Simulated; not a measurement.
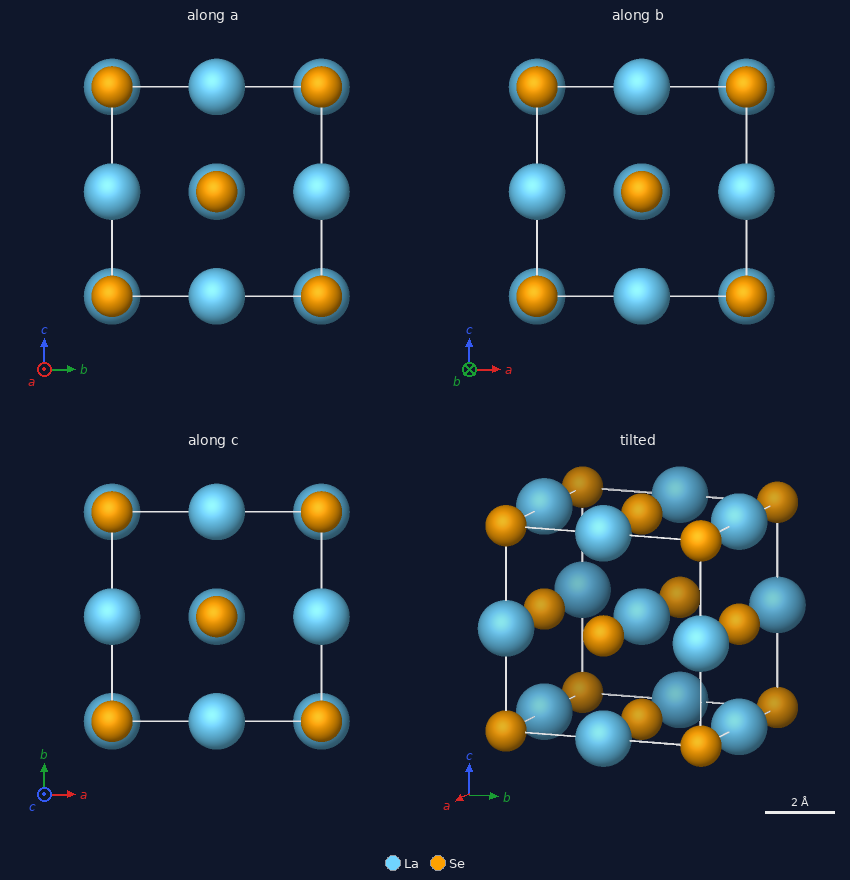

The crystal in a spheres-only representation, seen along the a axis, along the b axis, along the c axis and slightly off an axis. The conventional unit cell is drawn as a box.

Lattice parameters: a = 6.106 Å, b = 6.106 Å, c = 6.106 Å, α = 90.00°, β = 90.00°, γ = 90.00°. Put a along x and b in the xy plane.

### Turn the picture into a POSCAR file.

```
La Se
1.0
     6.106    0.000    0.000
     0.000    6.106    0.000
     0.000    0.000    6.106
La Se
4 4
Direct
  0.5000 0.0000 0.0000
  0.5000 0.5000 0.5000
  0.0000 0.0000 0.5000
  0.0000 0.5000 0.0000
  0.0000 0.0000 0.0000
  0.0000 0.5000 0.5000
  0.5000 0.0000 0.5000
  0.5000 0.5000 0.0000
```

The structure was taken from a structure type known for this compound. Earlier steps of the study may have refined or changed the cell and positions. A calculation with the program used it as input.

At this level of theory the cell isn't at rest (stretched, at -5 GPa), so its distances can differ from those at equilibrium, the more so the softer the solid.

Time and hardware: a run of the LDA single point behind this (2 atoms in its input) took 3.7 s on 2 threads of Arm Neoverse N1, with a peak memory of 0.37 GiB. The host was shared with other jobs. The program was a development build.
